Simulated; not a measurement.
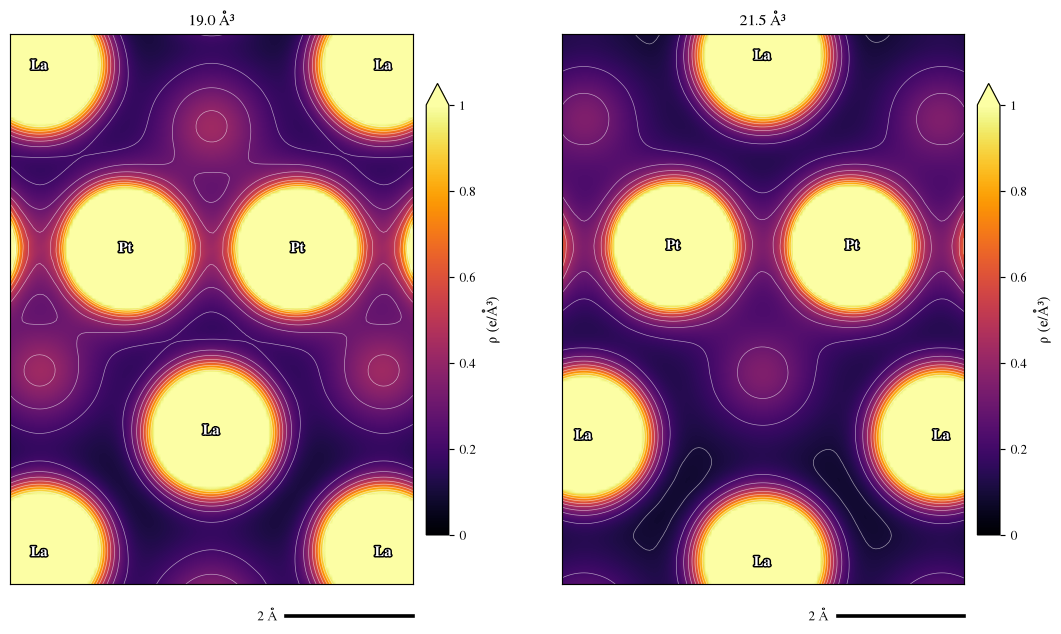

LaPt2. The valence pseudo-density of cells scaled evenly to different volumes (given per atom above each panel), on the (11̄0) plane of each (indices in the axes of the cell below), at one length scale and on one colour scale.

A generated structure, not necessarily the stable one.

All numbers below come from an electronic-structure code, DFT PBE, scalar-relativistic, plane waves, PAW.

The density is the valence pseudo-density of a PAW calculation; it isn't the true density close to the nuclei.

The largest cell:

```
La Pt
1.0
     0.00000    4.00813    4.00813
     4.00813    0.00000    4.00813
     4.00813    4.00813    0.00000
La Pt
2 4
Direct
  0.50000 0.50000 0.50000
  0.75000 0.75000 0.75000
  0.12500 0.12500 0.12500
  0.62500 0.12500 0.12500
  0.12500 0.12500 0.62500
  0.12500 0.62500 0.12500
```

| volume (Å³/atom) | Pt–Pt contact in the plane (Å) | ρ at its midpoint (e/Å³) | pressure (GPa) | 
| --- | --- | --- | --- |
| 19.03 | 2.723 | 0.429 | 10.4 | 
| 20.25 | 2.780 | ? | ? | 
| 21.46 | 2.834 | 0.348 | −7.2 | 

Q: Estimate the missing row, and compare with the calculation.

A: Over the known rows ln ρ falls by 1.89 per Å of Pt–Pt distance (the line through the two), which gives 0.385 e/Å³ at 2.780 Å; the calculation gives 0.386 e/Å³. For the pressure, a straight line in volume between the neighbouring rows gives 1.6 GPa; the calculation gives 0.0, lower because pressure rises ever faster on compression.

Time and hardware: 3 timed runs behind this (PBE single point; inputs of 6 atoms) needed 17 s to 1.7 min of wall time each, on one thread of AMD EPYC 7R43 (Zen 3). Launch command: `dft run input.yaml --threads 1 --pin off --max-ram 2560MiB --backend cpu --events-out ev --progress --plain --runs-dir out`. The hosts were shared, so the times are rough. The program was a development build.
